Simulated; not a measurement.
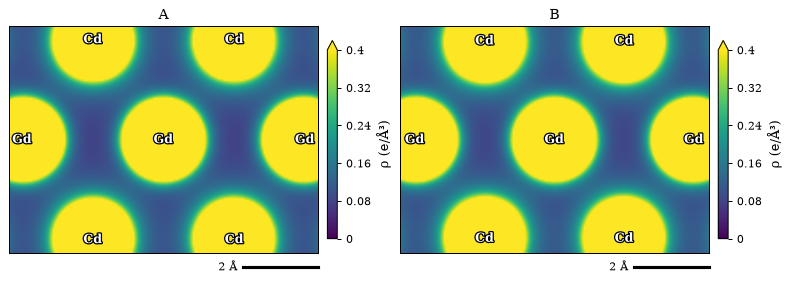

GdCd. The valence pseudo-density of two cells that differ in size, on the (101) plane of each (indices in the axes of the calculation cell), at one length scale and on one colour scale; one has 25.6 and the other 26.7 Å³ an atom.

Computed with an electronic-structure code, DFT PBEsol, scalar-relativistic, plane waves, PAW.

In a PAW calculation such maps are meaningful between the atoms, not at the nuclei.

Question: Which is the denser cell? Describe the effect of the change.

Answer: Panel B is the smaller cell, by 4 % in volume. From the larger cell to the smaller, Gd–Cd goes from 3.26 to 3.22 Å, and the density at its midpoint from 0.14 to 0.15 e/Å³; the pressure goes from −2.1 to 0.0 GPa.

Of two timed runs behind this (inputs of 2 atoms), the shorter took 5.8 s of wall time and the longer 14 s, on 4 threads of Arm Neoverse N1. For example: PBEsol single point, 5.8 s. The hosts were shared with other jobs. The program was a development build.
